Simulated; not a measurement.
**Run report: Pt, geometry relaxation**

The run: geometry relaxation of Pt (I4/mmm, 1 atom in the cell). Method and program: DFT PBE, scalar-relativistic, plane waves, PAW, no spin polarisation.

The structure was made by a generator, so it may or may not be a known phase. Figures and captions count atoms from 1; the log counts them from 0 in places.

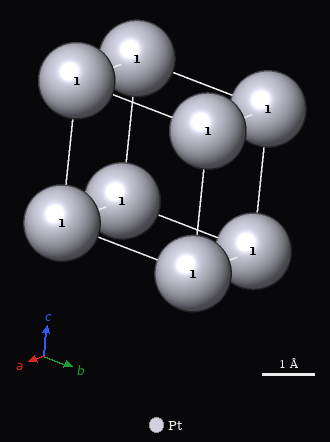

**Figure 1.** The input geometry (spheres-only view of the cell of the calculation, seen slightly off an axis; atoms are numbered from 1 in the order of the input). An atom can appear more than once, as a periodic image.

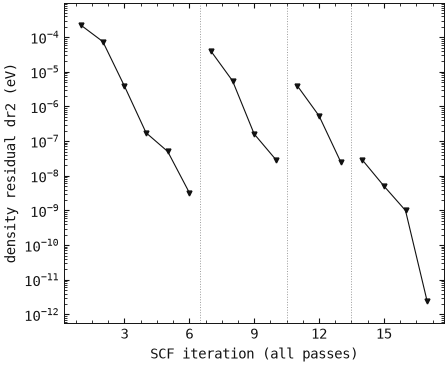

**Figure 2.** Convergence of the self-consistent field: density residual dr2 against the SCF iteration. The dotted lines part the SCF passes of the relaxation: geometry steps, rejected trials and re-solves on a re-selected basis. The passes take 6, 4, 3 and 4 iterations.

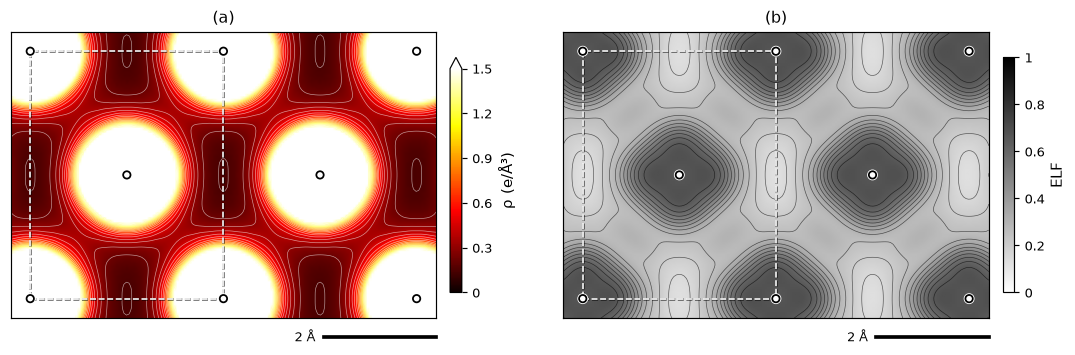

**Figure 3.** (a) valence pseudo-density; (b) ELF on the (101) plane of the conventional cell. Circles mark the nuclei in the plane (Pt). Atoms in the plane: Pt. Pt–Pt (2.80 Å): ρ is about 0.36 e/Å³ halfway; the ELF is about 0.30 at the midpoint; no shared electron pair. Away from the nuclei the density in this plane falls to 0.15 e/Å³ at its lowest. The strong features right at Pt lie inside the PAW spheres (semicore, d or f shells) and say nothing about bonding. The fields are those of the smooth PAW valence density.

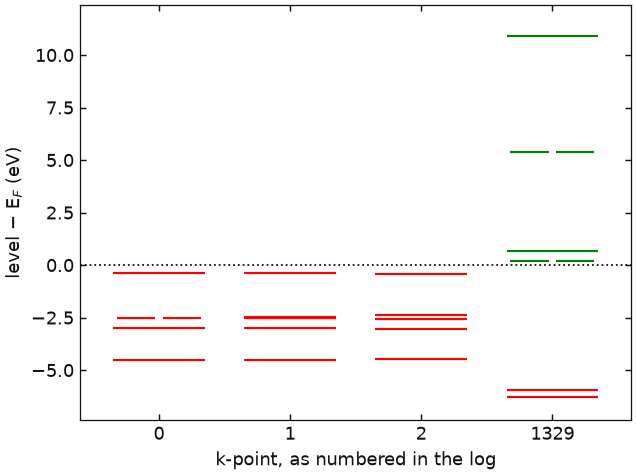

**Figure 4.** Kohn–Sham levels near the Fermi level (dotted) at the few k-points that the log prints; levels within 0.02 eV of each other stand side by side. The system is metallic on the full mesh.

These pictures come from the run below.

Input file
```yaml
crystal:
  lattice:
    - [-1.7171131744, 1.7171131744, 1.3814887325]
    - [1.7171131744, -1.7171131744, 1.3814887325]
    - [1.7171131744, 1.7171131744, -1.3814887325]
  atoms:
    - { symbol: Pt, position: [0.0, 0.0, 0.0] }
basis:
  ecutwfc: 420
kpoints:
  mp_grid: { grid: [26, 26, 26] }
hamiltonian:
  xc: pbe
scf:
  occupations: { method: gaussian, width: 0.1 }
output:
  forces: true
  stress: true
  eigenvalues: true
  write_density: true
  write_potential: true
  elf: true
  volumetric_format: npy
relax:
  adjacent_minimum: "off"
  f_tol: 0.01
  max_steps: 30
  cell: { stress_tol: 0.1, fix: [volume] }
```

Launch command:
```bash
dft run input.yaml --threads 1 --pin off --max-ram 2560MiB --backend cpu --events-out ev --progress --plain --runs-dir out
```

Log
```
Engine: dft, aarch64-unknown-linux-gnu
Pseudopotentials: kind: paw
Pseudopotential: Pt, paw, valence charge 18, recommended cutoff 420 eV (normal), Pt.paw
Functional definition: PBE
  parameter kappa = 0.804
  parameter beta = 0.06672455060314922
  exchange = pbe_x(kappa = kappa, mu = beta*pi^2/3)
  correlation = pbe_c(beta = beta)
Crystal: 1 atoms, lattice volume = 16.293 Å³
Basis set: ecut = 420 eV, 333 PW (Γ), exchange–correlation on 40×40×40 points (8 copies of the dense FFT grid, shifted against one another)
Bands: 13, of which v1, the nominal top of the filled ones, is band 9 counted from 1 (8 counted from 0)
Symmetry: 16 space group operations
Space group: I4/mmm (ITA 139), of the structure as read, at distance tolerance 2.5e-5 Å
k-points: 1330 of 17576
Non-local potential: Pt, projectors of the file, l = 0: 3, l = 1: 2, l = 2: 2, l = 3: 1
PAW form: soft (Blöchl's): semilocal exchange-correlation on the pseudo side does not see the compensation charge
PAW one-centre angular grid: Pt, 590 points (default); XC on 64 Gauss nodes
Initial density: superposition of atomic densities (neutral atoms: chi_scale 0, normalization atom), corrected by the library's trained network
Initial wavefunctions: pseudopotential atomic-orbital guess
Functional: x = pbe(κ = 0.804, μ = 0.2195149727645171), c = pbe(β = 0.06672455060314922)
SCF iter   1: F=—  HF=-12523.000819 eV  |F-HF|=—  |Δ(HF+E_count)|=         —  Δρ=2.67e-3  dr2=2.19e-4  ethr=1.77e-3  ⟨swp⟩=5.0  Hψ=94909  notcnv=0
preconditioner: auto → none  [metal: Δε(μ)=0.000 eV  Ē_g=13.467 eV  σ=0.100 eV  W_gap=0.00  n_scr=4 (ndim 8)  ℏωp=29.1 eV  f_vac=0.000  D(μ)=1.22/eV (n_scr^D=16)  sad-step TF]
SCF iter   2: F=—  HF=-12523.001335 eV  |F-HF|=—  |Δ(HF+E_count)|=   5.16e-4  Δρ=1.53e-3  dr2=7.45e-5  ethr=1.22e-6  ⟨swp⟩=2.2  Hψ=38449  notcnv=0
SCF iter   3: F=—  HF=-12523.001504 eV  |F-HF|=—  |Δ(HF+E_count)|=   1.69e-4  Δρ=1.65e-4  dr2=3.87e-6  ethr=4.14e-7  ⟨swp⟩=2.0  Hψ=23812  notcnv=0
SCF iter   4: F=—  HF=-12523.001503 eV  |F-HF|=—  |Δ(HF+E_count)|=   8.02e-7  Δρ=6.23e-5  dr2=1.74e-7  ethr=2.15e-8  ⟨swp⟩=2.2  Hψ=23601  notcnv=0
iter 5 did not close the SCF: its close was put off for the readings that it lacked (scf_convergence_deferred on its scf_iter line)
SCF iter   5: F=-12523.001503 eV  HF=-12523.001503 eV  |F-HF|=2.10e-8  |Δ(HF+E_count)|=   1.03e-7  Δρ=2.20e-5  dr2=5.03e-8  ethr=9.69e-10  ⟨swp⟩=2.0  Hψ=29116  notcnv=0
SCF iter   6: F=-12523.001503 eV  HF=-12523.001503 eV  |F-HF|=1.54e-9  |Δ(HF+E_count)|=   3.22e-9  Δρ=5.55e-6  dr2=3.26e-9  ethr=2.79e-10  ⟨swp⟩=5.0  Hψ=88962  notcnv=0
SCF 1 converged in 6 iterations: F = -12523.001503 eV  dr2 = 3.26e-9
  greatest PAW one-centre occupation: 1.000 electrons in one spin orbital (limit 2), on the Pt atom at site 0 (counted from 0), in its partial waves of l = 0
relax step   1: F+E_penalty+E_count = -12523.00150290 eV  Δ(F+E_penalty+E_count) = +0.000e0 eV  max|allowed force component| = 0.000e0 eV/Å  Δτ_max = 0.0000 Å  P = -6.624 GPa  Ω = 16.293 Å³  fix = [volume]  reactions: volume -6.624 GPa  (6 SCF iters, dr2 threshold 1.00e-7 eV, accepted)
Initial density: handed on by an earlier stage of this run
Initial wavefunctions: those handed on with the density
iter 1 solved again at ethr=6.47e-7 eV; its pass at ethr=3.10e-3 eV (dr2=1.17e-4 eV) is discarded
SCF iter   1: F=—  HF=-12523.001688 eV  |F-HF|=—  |Δ(HF+E_count)|=         —  Δρ=1.01e-3  dr2=3.97e-5  ethr=6.47e-7  ⟨swp⟩=2.7  Hψ=120709  notcnv=0
preconditioner: auto → none  [metal: Δε(μ)=0.001 eV  Ē_g=13.467 eV  σ=0.100 eV  W_gap=0.01  n_scr=4 (ndim 8)  ℏωp=29.1 eV  f_vac=0.000  D(μ)=1.22/eV (n_scr^D=16)]
SCF iter   2: F=—  HF=-12523.001681 eV  |F-HF|=—  |Δ(HF+E_count)|=   6.73e-6  Δρ=4.20e-4  dr2=5.49e-6  ethr=2.21e-7  ⟨swp⟩=1.0  Hψ=17299  notcnv=0
SCF iter   3: F=—  HF=-12523.001681 eV  |F-HF|=—  |Δ(HF+E_count)|=   1.88e-7  Δρ=6.79e-5  dr2=1.61e-7  ethr=3.05e-8  ⟨swp⟩=1.0  Hψ=17292  notcnv=0
SCF iter   4: F=-12523.001681 eV  HF=-12523.001681 eV  |F-HF|=2.32e-8  |Δ(HF+E_count)|=   3.11e-8  Δρ=1.41e-5  dr2=2.94e-8  ethr=5.56e-10  ⟨swp⟩=7.6  Hψ=93314  notcnv=0
SCF 2 converged in 4 iterations: F = -12523.001681 eV  dr2 = 2.94e-8
relax step   2: F+E_penalty+E_count = -12523.00168069 eV  Δ(F+E_penalty+E_count) = -1.778e-4 eV  max|allowed force component| = 0.000e0 eV/Å  Δτ_max = 0.0000 Å  P = -6.415 GPa  Ω = 16.293 Å³  energy of the carried Pulay correction = +6.084e-6 eV  fix = [volume]  reactions: volume -6.415 GPa  (4 SCF iters, dr2 threshold 1.00e-7 eV, accepted)
iter 1 solved again at ethr=8.77e-8 eV; its pass at ethr=3.10e-3 eV (dr2=1.58e-5 eV) is discarded
SCF iter   1: F=—  HF=-12523.001724 eV  |F-HF|=—  |Δ(HF+E_count)|=         —  Δρ=3.16e-4  dr2=3.92e-6  ethr=8.77e-8  ⟨swp⟩=2.5  Hψ=113101  notcnv=0
preconditioner: auto → none  [metal: Δε(μ)=0.000 eV  Ē_g=13.470 eV  σ=0.100 eV  W_gap=0.00  n_scr=4 (ndim 8)  ℏωp=29.1 eV  f_vac=0.000  D(μ)=1.22/eV (n_scr^D=16)]
SCF iter   2: F=—  HF=-12523.001724 eV  |F-HF|=—  |Δ(HF+E_count)|=   6.40e-8  Δρ=1.31e-4  dr2=5.38e-7  ethr=2.18e-8  ⟨swp⟩=1.1  Hψ=18015  notcnv=0
SCF iter   3: F=-12523.001724 eV  HF=-12523.001724 eV  |F-HF|=7.30e-9  |Δ(HF+E_count)|=   2.72e-8  Δρ=2.31e-5  dr2=2.54e-8  ethr=5.56e-10  ⟨swp⟩=8.0  Hψ=107551  notcnv=0
SCF 3 converged in 3 iterations: F = -12523.001724 eV  dr2 = 2.54e-8
relax step   3: F+E_penalty+E_count = -12523.00172413 eV  Δ(F+E_penalty+E_count) = -4.345e-5 eV  max|allowed force component| = 0.000e0 eV/Å  Δτ_max = 0.0000 Å  P = -6.485 GPa  Ω = 16.293 Å³  energy of the carried Pulay correction = +4.139e-6 eV  fix = [volume]  reactions: volume -6.485 GPa  (3 SCF iters, dr2 threshold 1.00e-7 eV, accepted)
Initial wavefunctions: pseudopotential atomic-orbital guess (no wavefunctions were taken with the density)
iter 1 solved again at ethr=6.26e-9 eV; its pass at ethr=3.10e-3 eV (dr2=1.13e-6 eV) is discarded
SCF iter   1: F=—  HF=-12523.001719 eV  |F-HF|=—  |Δ(HF+E_count)|=         —  Δρ=2.66e-5  dr2=2.88e-8  ethr=6.26e-9  ⟨swp⟩=3.0  Hψ=141692  notcnv=0
preconditioner: auto → none  [metal: Δε(μ)=0.000 eV  Ē_g=13.468 eV  σ=0.100 eV  W_gap=0.00  n_scr=4 (ndim 8)  ℏωp=29.1 eV  f_vac=0.000  D(μ)=1.22/eV (n_scr^D=16)]
SCF iter   2: F=—  HF=-12523.001720 eV  |F-HF|=—  |Δ(HF+E_count)|=   9.10e-7  Δρ=1.25e-5  dr2=5.08e-9  ethr=1.60e-10  ⟨swp⟩=2.3  Hψ=24579  notcnv=0
SCF iter   3: F=—  HF=-12523.001720 eV  |F-HF|=—  |Δ(HF+E_count)|=   1.48e-9  Δρ=5.60e-6  dr2=9.95e-10  ethr=2.82e-11  ⟨swp⟩=2.1  Hψ=23651  notcnv=0
SCF iter   4: F=-12523.001720 eV  HF=-12523.001720 eV  |F-HF|=1.82e-12  |Δ(HF+E_count)|=  5.11e-10  Δρ=2.12e-7  dr2=2.41e-12  ethr=1.00e-12  ⟨swp⟩=4.1  Hψ=81108  notcnv=0
SCF 4 converged in 4 iterations: F = -12523.001720 eV  dr2 = 2.41e-12
relax step   4: F+E_penalty+E_count = -12523.00171988 eV  Δ(F+E_penalty+E_count) = +4.253e-6 eV  max|allowed force component| = 0.000e0 eV/Å  Δτ_max = 0.0000 Å  P = -6.485 GPa  Ω = 16.293 Å³  fix = [volume]  reactions: volume -6.485 GPa  stress off target by 9.53e-3 GPa on what of the cell is left free  SCF on the basis re-selected at this cell (its energy is not comparable with the rows above)  (4 SCF iters)
basis re-selected at this cell: Δ(F+E_penalty+E_count) = +4.253e-6 eV, ΔP = +0.001 GPa vs the last step (what re-selecting the basis moved, of the pressure what is left beyond the Pulay correction that the steps carried, after the strain that the cell walked since its last selection, with what the two solves' SCF thresholds leave and, on support functions, any second-order correction that the steps lacked; it is no measure of the basis error at this ecutwfc). This SCF's stress stands 9.53e-3 GPa from its target on what of the cell is left free (relax.cell.stress_tol is 1.00e-1 GPa) and its largest allowed force component is 0.00e0 eV/Å (relax.f_tol is 1.00e-2 eV/Å): within both
SCF converged after 4 iterations
Free energy (F): -12523.001720 eV
Harris-Foulkes:  -12523.001720 eV  (|F-HF|=1.82e-12)
Internal energy: -12522.995632 eV  (E = F + TS)
E sigma→0 (E₀):  -12522.998676 eV
Entropy (-TS):   -0.006088 eV (-6.088 meV/atom)
Fermi energy:    21.066179 eV
--- Per-component energies (eV) ---
  E_band       = -164.545410
  E_kinetic    = 636.070754
  E_local      = -1573.541039  (includes V_loc(G=0)·N_el)
  E_nonlocal   = 199.697159
  E_hartree    = 581.803629
  E_xc         = -261.228489
  E_vxc        = -302.085575  (∫ρ·V_xc dr)
  E_paw        = -9453.836835  (= ΣΔE_a)
  E_vpaw       = -288.294171  (= ΣTr[D̂ρ^β])
  E_aug_tail   = 0.000206  (compensation charges beyond the density's cutoff)
  E_ewald      = -2651.961017
  E_smearing   = -0.006088  (= −TS)
  E_closure    = 0.000000  (closes the sum)
  Σ components = -12523.001720   (vs F -12523.001720, Δ=0.00e0)
--- Forces (eV/Å), atoms counted from 1 ---
  atom   1  Pt     0.00000000    -0.00000000     0.00000000
  max |Σ_I F_I| component: 3.70e-32 eV/Å
--- Stress (GPa, compression-positive) ---
       -6.479906       0.000000       0.000000
        0.000000      -6.479906       0.000000
       -0.000000      -0.000000      -6.494200
  P = ⅓ Tr σ = -6.4847 GPa (-64.847 kbar)
--- Band table (eV; the first three rows and the last of 1330) ---
  k-point 0: bands = ["-77.2015", "-31.2914", "-31.1880", "-31.1880", "11.6909", "16.5515", "18.0751", "18.5418", "18.5418", "20.7074", "36.5537", "36.5537", "41.7364"]
  k-point 1: bands = ["-77.2012", "-31.2925", "-31.1932", "-31.1877", "11.7404", "16.5650", "18.0562", "18.5304", "18.5775", "20.6888", "36.5216", "36.6067", "41.8000"]
  k-point 2: bands = ["-77.2004", "-31.2957", "-31.2083", "-31.1867", "11.8864", "16.6054", "18.0037", "18.4969", "18.6835", "20.6349", "36.3800", "36.7565", "41.9892"]
  k-point 1329: bands = ["-77.1625", "-31.4774", "-31.4774", "-31.4460", "14.7754", "15.1109", "21.2507", "21.2507", "21.7451", "26.4389", "26.4389", "31.9691", "33.5027"]
--- Relaxed structure (3 steps of the walk, 3 accepted, 1 SCFs on fresh bases) ---
  F+E_penalty+E_count = -12523.00171988 eV   max|allowed force component| = 0.000e0 eV/Å   (the final SCF, on the basis selected at the relaxed cell)
  cell:  # Å, volume = 16.2932 Å³
    - [-1.7200984463020261, 1.7200984463020261, 1.3766976802773156]
    - [1.7200984463020261, -1.7200984463020261, 1.3766976802773156]
    - [1.7200984463020261, 1.7200984463020261, -1.3766976802773156]
  atoms:
    - { symbol: Pt, position: [0.0, 0.0, 0.0] }
```

Trajectory as extended XYZ (Å, eV, eV/Å), 4 frames, from step=1 to step=4
```
1
Lattice="-1.7171 1.7171 1.3815 1.7171 -1.7171 1.3815 1.7171 1.7171 -1.3815" Properties=species:S:1:pos:R:3:forces:R:3 step=1 energy=-12523.00150 pressure_GPa=-6.62
Pt    0.0000    0.0000    0.0000    0.0000   0.0000   0.0000
1
Lattice="-1.7215 1.7215 1.3744 1.7215 -1.7215 1.3744 1.7215 1.7215 -1.3744" Properties=species:S:1:pos:R:3:forces:R:3 step=2 energy=-12523.00168 pressure_GPa=-6.41
Pt    0.0000    0.0000    0.0000    0.0000   0.0000   0.0000
1
Lattice="-1.7201 1.7201 1.3767 1.7201 -1.7201 1.3767 1.7201 1.7201 -1.3767" Properties=species:S:1:pos:R:3:forces:R:3 step=3 energy=-12523.00172 pressure_GPa=-6.49
Pt    0.0000    0.0000    0.0000    0.0000   0.0000   0.0000
1
Lattice="-1.7201 1.7201 1.3767 1.7201 -1.7201 1.3767 1.7201 1.7201 -1.3767" Properties=species:S:1:pos:R:3:forces:R:3 step=4 energy=-12523.00172 pressure_GPa=-6.48
Pt    0.0000    0.0000    0.0000    0.0000   0.0000   0.0000
```

Summary

```csv
quantity,value
outcome,converged
space group (tolerance 0.01 Å),I4/mmm (139)
electrons treated,18
free energy,−12523.0017 eV
Fermi energy,21.066 eV
gap on the k-point mesh,none (metallic)
pressure,−6.48 GPa
final volume,16.29 Å³
largest force (length of the vector) at the end,under 0.001 eV/Å
final cell,"a = 2.795 Å, b = 2.795 Å, c = 2.795 Å, α = 104.04°, β = 104.04°, γ = 120.99°"
hardware,"1 thread of Arm Neoverse N1, 54 GiB of memory available, shared host"
wall time,2.2 min
peak memory,0.57 GiB
```

Remarks

Spin–orbit coupling is left out, which matters for Pt. The cell is under a tension of 6.5 GPa at this level, so it is not at its equilibrium volume.
